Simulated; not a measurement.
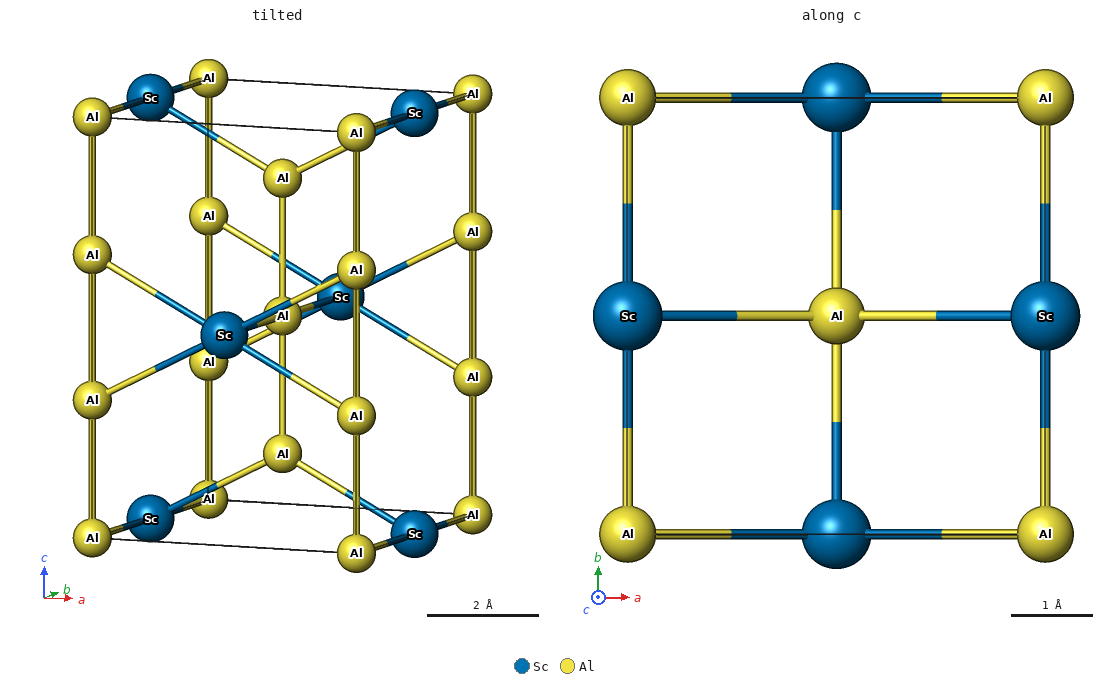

Structure drawing (ball-and-stick), viewed slightly off an axis and along the c axis. The conventional unit cell is outlined; an atom on or near a face, edge or corner is repeated at each equivalent position. Cell: a = 5.17 Å, b = 5.40 Å, c = 7.66 Å, α = 90.00°, β = 90.00°, γ = 90.00°.

The structure comes from a random cell made by a generator, so it need not be a real form of the compound. Earlier steps of the study may have refined or changed the cell and positions. It was the input of a calculation with the program.

### In words:

Its composition is ScAl3. The structure has Immm (No. 71) symmetry and a body-centred orthorhombic lattice. Counting shared atoms by their share gives 2 Sc, 6 Al, or 8 atoms. Each Sc atom is coordinated by six Al at about 2.7 to 2.9 Å. The neighbours of Al are two Sc and two Al (about 2.7 to 2.9 Å to Sc, 2.5 to 2.6 Å to Al). The bonds build a three-dimensional framework.

Method: DFT PBE, scalar-relativistic, plane waves, PAW; an energy cutoff of 420 eV, k-points about 0.14 Å⁻¹ apart, Gaussian smearing of 0.1 eV, no spin polarisation.

### What does the calculation say: metal or gapped?

No gap: in this calculation bands cross the Fermi level.

### What are the atomic charges by Bader's partition?

Sc +1.07 e; Al -0.56 to -0.25 e.

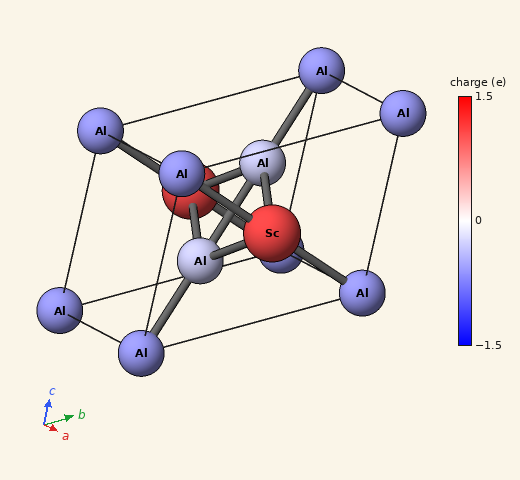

The atoms coloured by those charges. The run's cell of 4 atoms is drawn in a reduced setting, so axes and origin can differ from the first picture.

### Does this geometry sit at a stationary point of the energy?

Yes. The largest force is 0.01 eV/Å. The pressure is 0.0 GPa, close to zero.

Cost: the PBE single point behind this (4 atoms in its input) took 5.4 min of wall time on one thread of Intel Xeon at 2.5 GHz (Skylake/Cascade Lake), with a peak memory of 0.95 GiB. Launch command: `dft run input.yaml --threads 1 --pin off --max-ram 2560MiB --backend cpu --events-out ev --progress --plain --runs-dir out`. The host was shared, and the program was a development build.
